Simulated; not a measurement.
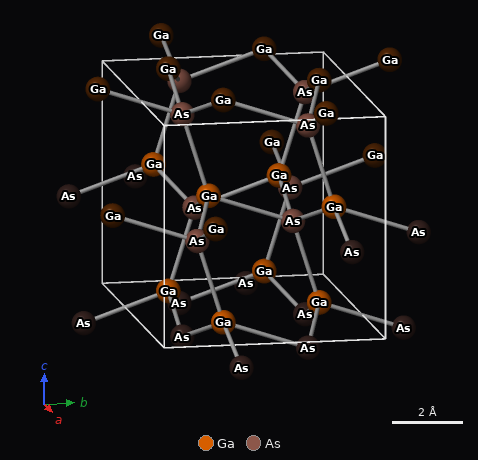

This ball-and-stick model is shown slightly off an axis. The lines enclose the conventional unit cell; boundary atoms appear with their images. Bonded neighbours in the next cells are drawn too, in fainter colours. Cell: a = 9.18 Å, b = 6.45 Å, c = 6.49 Å, α = 90.00°, β = 90.00°, γ = 90.00°.

The starting point was a structure type filled with these elements by a generator (whether the compound takes this form wasn't checked). Earlier steps of the study may have refined or changed the cell and positions. The program was used for an electronic-structure calculation on it.

Describe the crystal.

Answer. Formula: GaAs. The atoms follow space group Aea2 (No. 41); the Bravais lattice is base-centred orthorhombic. In the cell are 8 Ga, 8 As, which makes 8 formula units. About every Ga there are four As at about 2.5 to 2.6 Å. Each As atom has four Ga at about 2.5 to 2.6 Å around it. The bonds build a three-dimensional framework.

Computational set-up: unnamed code, DFT PBE, scalar-relativistic, plane waves, PAW, plane-wave cutoff 420 eV, k-points about 0.17 Å⁻¹ apart, Gaussian smearing of 0.1 eV, no spin polarisation.

What is the band gap, if any?

Answer. No gap: in this calculation bands cross the Fermi level.

What net charge does each kind of atom have (Bader)?

Answer. Ga +0.64 e; As -0.64 e.

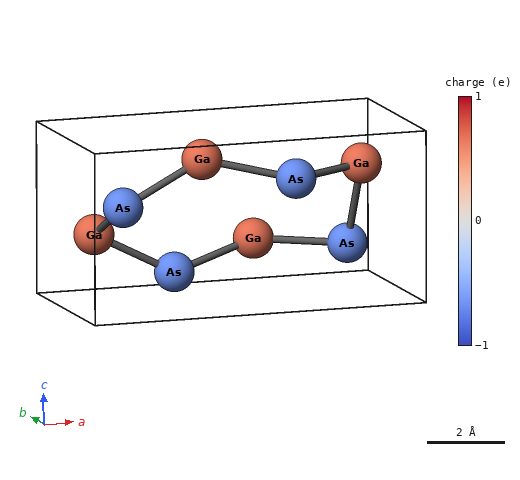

The atoms coloured by those charges. The run's cell of 8 atoms is drawn, so axes and origin can differ from the first picture.

Does the calculation find this structure at rest?

Answer. Yes. All forces vanish to within 0.01 eV/Å. The pressure is 0.0 GPa, close to zero.

Time and hardware: the PBE single point behind this (8 atoms in its input) took 8.2 min (wall time) on one thread of Arm Neoverse V1, with a peak memory of 1.4 GiB. Command: `dft run input.yaml --threads 1 --pin off --max-ram 2560MiB --backend cpu --events-out ev --progress --plain --runs-dir out`. The host was shared, so the time is rough. The program was a development build.
